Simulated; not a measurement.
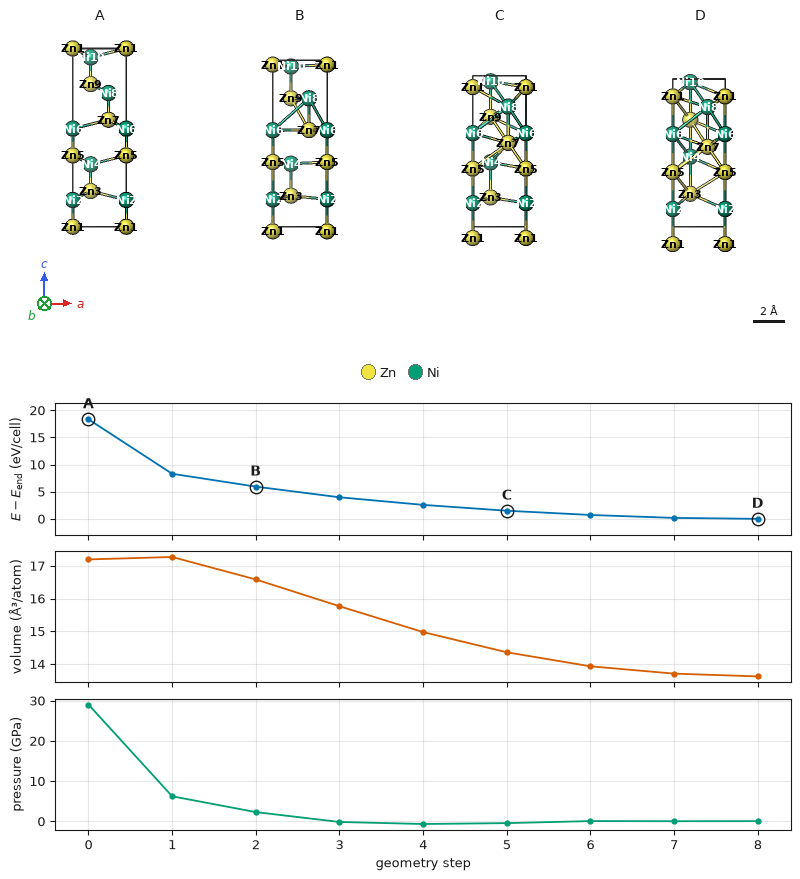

Frames of a relaxation of a crystal of ZnNi (a generated structure, set up in P3m1), marked on the history of the run. The picture is a ball-and-stick view of the cell of the calculation, seen along the b axis.

Case: stacking ABACB.

These are results of DFT PBE, scalar-relativistic, plane waves, PAW, not measurements. (plane-wave cutoff 420 eV; k-point mesh 12 × 12 × 4; occupations gaussian; smearing width 0.1 eV; no spin polarisation; cell and atoms relaxed; force threshold 0.01 eV/Å; at most 45 steps)

Q: What happens along the run?

A: The run was cut off at its time limit before the relaxation converged, so the last structure is only a point on the way. The energy falls by 18.344 eV per cell of the calculation in 8 geometry steps. Largest force component: 13 eV/Å at the start, 0.078 eV/Å at the end. Pressure: 29.04 GPa at the start and 0.07 GPa at the end. Ni4 moves most relative to the cell: 1.22 Å along +c. By element the largest moves are Ni 1.22 Å, Zn 1.16 Å. Cell: a = b 4.097 → 4.007 Å (−2.2 %), c 11.828 → 9.799 Å (−17.2 %). Volume −20.8 %. Among the contacts that change: Ni4–Zn9 5.322 → 2.446 Å, Zn1–Ni6 5.322 → 2.499 Å, Ni4–Zn7 3.787 → 2.404 Å, Zn1–Ni8 3.787 → 2.419 Å. New near contacts form: Ni2–Zn5 (2.96 → 2.45 Å), Ni4–Zn7 (3.79 → 2.40 Å), Ni4–Zn9 (5.32 → 2.45 Å), Ni6–Zn9 (3.79 → 2.50 Å). Among the angles between lasting bonds that change: Ni4–Zn5–Ni6 104.0° → 66.1°, Zn3–Ni4–Zn5 104.0° → 66.1°, Ni2–Zn1–Ni10 104.0° → 67.7°. The space group stays P3m1 (No. 156). From step 0 to 2: Ni and Zn atoms move most (0.32 Å), volume −3.6 %, energy −12.404 eV per cell of the calculation. From step 2 to 5: Ni4 moves most (0.49 Å), volume −13.4 %, energy −4.440 eV per cell of the calculation. From step 5 to 8: Ni4 moves most (0.46 Å), volume −5.1 %, energy −1.499 eV per cell of the calculation.

Timing: a run of the PBE cell relaxation behind this (10 atoms in its input) was stopped at its time limit after 5.4 min of wall time on 2 threads of Intel Xeon Platinum 8488C (Sapphire Rapids). Launch command: `dft run input.yaml --threads 2 --pin off --max-ram 4096MiB --backend cpu --events-out ev --progress --plain --runs-dir out`. The host was shared, so the time is rough. The program was a development build.
